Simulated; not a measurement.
CaI2

```
Ca I
1.0
     4.46800    0.00000    0.00000
    -2.23400    3.86940    0.00000
     0.00000    0.00000    6.97318
Ca I
1 2
Direct
  0.00000 0.00000 0.00000
  0.33333 0.66667 0.25409
  0.66667 0.33333 0.74591
```

Space group P-3m1; started from the 1T (CdI2) bulk prototype, which need not be the ambient phase.

Method: DFT, LDA, plane waves, PAW.

### Predict the valence pseudo-density and electron localisation function between the atoms.

Ca–I (3.13 Å): ρ is about 0.19 e/Å³ halfway, with its minimum of 0.15 e/Å³ about 1.3 Å from Ca; the ELF peaks at about 0.80 in the valence shell of I, 1.3 Å from its nucleus, and falls to about 0.10 next to Ca; an ionic contact with no shared pair.

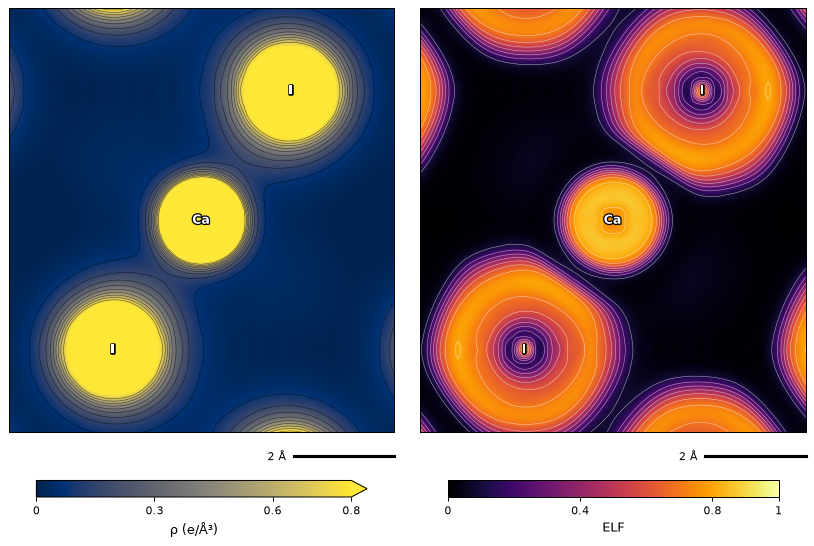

Computed valence pseudo-density and electron localisation function on the (110) plane of the conventional cell, in this order. 

The density is the valence pseudo-density of a PAW calculation; it isn't the true density close to the nuclei.

Cost: the LDA single point behind this (3 atoms in its input) took 6.4 s of wall time on 2 threads of Arm Neoverse N1, with a peak memory of 0.37 GiB. The host was shared with other jobs. The program was a development build.
